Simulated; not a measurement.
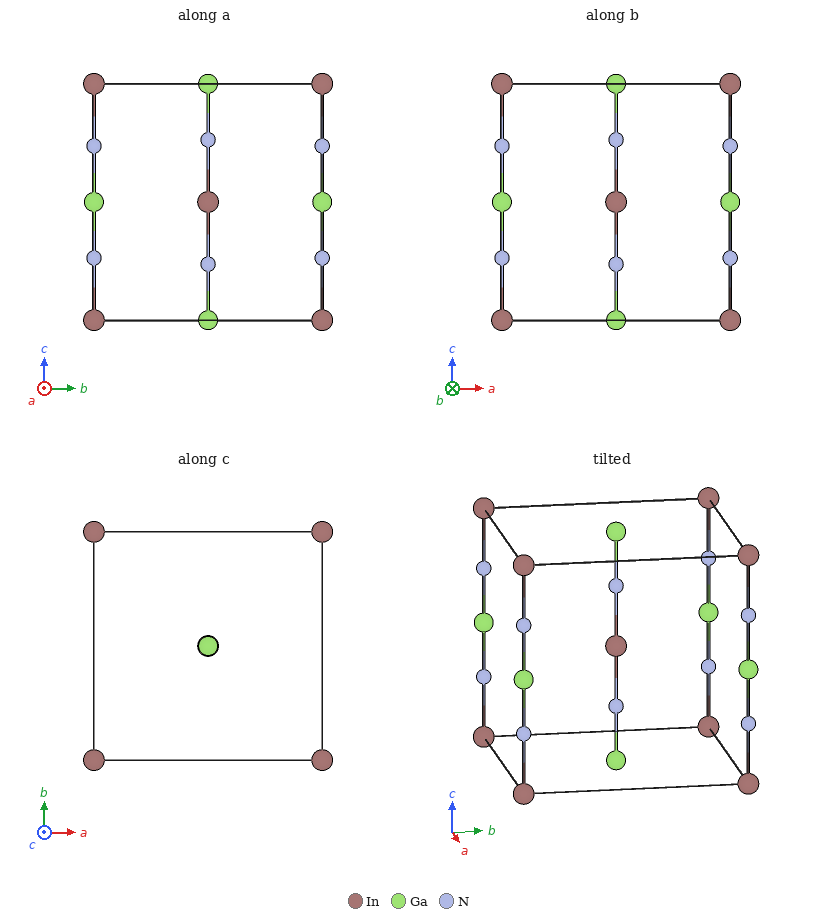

View along the a axis, along the b axis, along the c axis and slightly off an axis, drawn as a ball-and-stick model. The edges of the conventional unit cell are marked.

Lattice parameters: a = 6.9158 Å, b = 6.9158 Å, c = 7.1627 Å, α = 90.000°, β = 90.000°, γ = 90.000°.

Question: Write the structure as a CIF in P1 with every atom of the cell, with free fractional coordinates to two decimals.

Answer:
```cif
data_structure
_symmetry_space_group_name_H-M 'P 1'
_symmetry_Int_Tables_number 1
_cell_length_a 6.9158
_cell_length_b 6.9158
_cell_length_c 7.1627
_cell_angle_alpha 90.000
_cell_angle_beta 90.000
_cell_angle_gamma 90.000
_cell_volume 342.58
loop_
_atom_site_label
_atom_site_type_symbol
_atom_site_fract_x
_atom_site_fract_y
_atom_site_fract_z
_atom_site_occupancy
In1 In 0.00 0.00 0.00 1
Ga1 Ga 0.00 0.00 0.50 1
N1 N 0.00 0.00 0.74 1
N2 N 0.00 0.00 0.26 1
In2 In 0.50 0.50 0.50 1
Ga2 Ga 0.50 0.50 0.00 1
N3 N 0.50 0.50 0.24 1
N4 N 0.50 0.50 0.76 1
```

Starting structure: a random cell made by a generator, so it need not be a real form of the compound. It is drawn as it came out of a relaxation with DFT PBE, scalar-relativistic, plane waves, PAW.

Timing: the PBE cell relaxation behind this (4 atoms in its input) needed 22 s (wall time) on one thread of Arm Neoverse V2, with a peak memory of 0.53 GiB. Command: `dft run input.yaml --threads 1 --pin off --max-ram 2560MiB --backend cpu --events-out ev --progress --plain --runs-dir out`. The host was shared, and the program was a development build.
